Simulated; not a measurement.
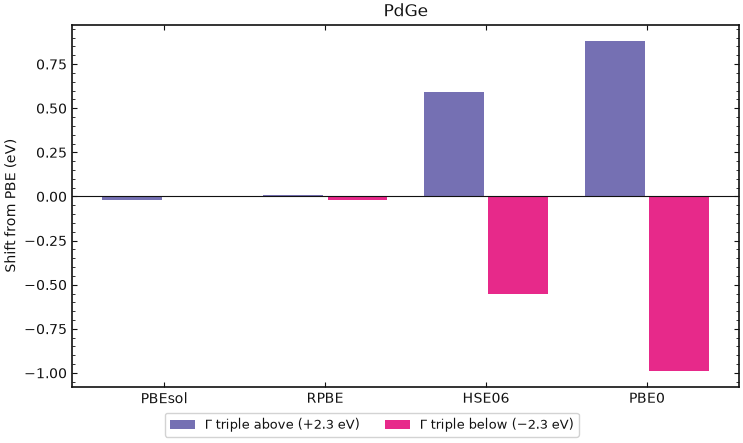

Levels near the Fermi level of CsCl-type PdGe, space group Pm-3m, 2 atoms in the cell (cubic a = 3.172 Å), a metal, by five methods on one cell, as shifts from PBE. Each level is counted from the Fermi level of its run and named by k point, degeneracy (spin aside) and side; the legend gives its PBE energy.

Question: Which method departs most from PBE, and how?

Answer: PBE0: it moves Γ triple above by +0.88 eV and Γ triple below by −0.99 eV. Exact exchange pushes filled levels down from the Fermi level and so widens the occupied bands.

| method | Γ triple above (eV) | Γ triple below (eV) |
| --- | --- | --- |
| PBE | 2.29 | −2.35 |
| PBEsol | 2.27 | −2.34 |
| RPBE | 2.30 | −2.37 |
| HSE06 | 2.88 | −2.90 |
| PBE0 | 3.17 | −3.34 |

Settings. PBE: built-in PAW, 8×8×8 k mesh, 420 eV cutoff, Fermi-Dirac smearing of 0.05 eV. PBEsol: built-in PAW, 8×8×8 k mesh, 420 eV cutoff, Fermi-Dirac smearing of 0.05 eV. RPBE: built-in PAW, 8×8×8 k mesh, 420 eV cutoff, Fermi-Dirac smearing of 0.05 eV. HSE06: built-in PAW, 5×5×5 k mesh, 420 eV cutoff, Fermi-Dirac smearing of 0.05 eV. PBE0: built-in PAW, 5×5×5 k mesh, 420 eV cutoff, Fermi-Dirac smearing of 0.05 eV. No run carries moments or holds spin-orbit coupling.

The cell was built by a generator and needn't be a form met in nature. PBEsol, RPBE, HSE06 and PBE0: the PAW data sets were made with another functional. PBE, PBEsol and RPBE: the k mesh is thin for a metal, so its Fermi level is uncertain. HSE06 and PBE0: the k mesh is coarse, so the values aren't converged, least of all with exact exchange. PBE0: unscreened exact exchange wrongly thins out the states at the Fermi level of a metal. The meshes or smearings differ, which moves the Fermi levels.

Wall time of the runs with 2 atoms in the input: PBE single point, 0.65 s; PBEsol band structure, 1.3 s; RPBE band structure, 1.3 s; PBE0 single point, 15 s; HSE06 band structure, 1.7 min. They ran on 2 threads of Arm Neoverse V1 or Arm Neoverse V2. Launch command: `dft run input.yaml --threads 2 --pin off --max-ram 5632MiB --backend cpu --events-out ev --progress --plain --runs-dir out`. This isn't a like-for-like benchmark. The hosts were shared, and the program was a development build.
